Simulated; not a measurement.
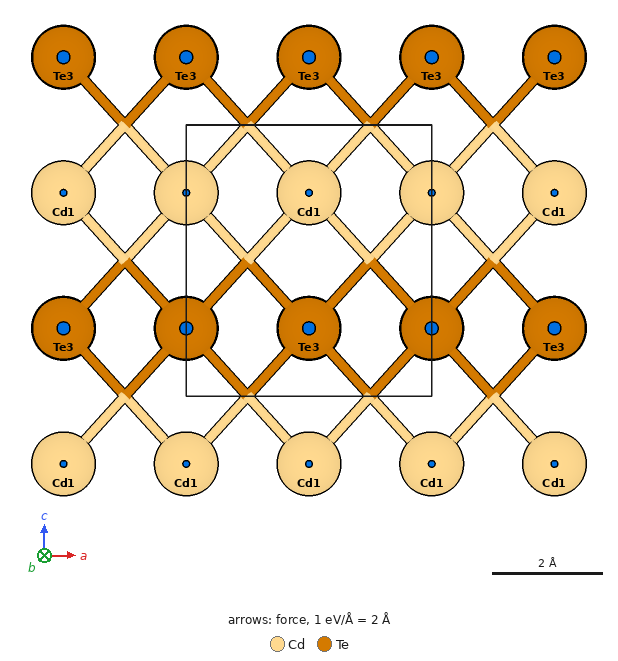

Starting geometry of a crystal of CdTe (built on the TlCl-63 type type) with the computed forces as blue arrows. A ball-and-stick model of the conventional cell (2 times the calculation's cell), seen along the b axis. Lengths and directions refer to the drawn axes.

These are results of an electronic-structure code, DFT, PBEsol, plane waves, PAW, not measurements. (plane-wave cutoff 420 eV; k-point mesh 6 × 6 × 4; occupations fermi dirac; smearing width 0.03 eV; no spin polarisation; cell and atoms relaxed; force threshold 0.01 eV/Å; at most 120 steps)

> What follows when this structure is relaxed?

It isn't relaxed: the largest force vector, on Cd atoms, is 0.64 eV/Å. The atoms end up moving mostly along the starting forces (cosine between the two patterns 0.99). Over 10 accepted moves (11 points after the start) the energy falls by 390 meV per atom. The largest force component goes from 0.64 to 0.00067 eV/Å. The pressure goes from −7.43 to −0.01 GPa. At 1 point the geometry stayed and the basis and grid were re-selected for the new cell (energy shift of 0.5 meV per atom at most each time). The largest moves relative to the cell, 0.81 Å, are those of Cd atoms. By element the largest moves are Cd 0.81 Å, Te 0.32 Å. The volume changes by −17.1 %, with a 4.473 → 4.056 Å (−9.3 %), b 12.800 → 13.990 Å (+9.3 %), c 4.940 → 4.133 Å (−16.3 %). Among the contacts that change: Cd–Te 3.355 → 2.980 Å, Cd–Te 3.115 → 2.918 Å. Bond angles that change, for instance: Te–Cd–Te 83.4° → 103.7°, Cd–Te–Cd 96.6° → 76.3°, Te–Cd–Te 166.7° → 152.7°. The space group stays Cmcm (No. 63).

Timing: the PBEsol relaxation behind this (4 atoms in its input) took 43 s (wall time) on 2 threads of AMD EPYC 7R13 (Zen 3), with a peak memory of 0.71 GiB. The command was `dft run input.yaml --threads 2 --pin off --max-ram 29491MiB --backend cpu --events-out ev --progress --plain --runs-dir out`. The host was shared, and the program was a development build.
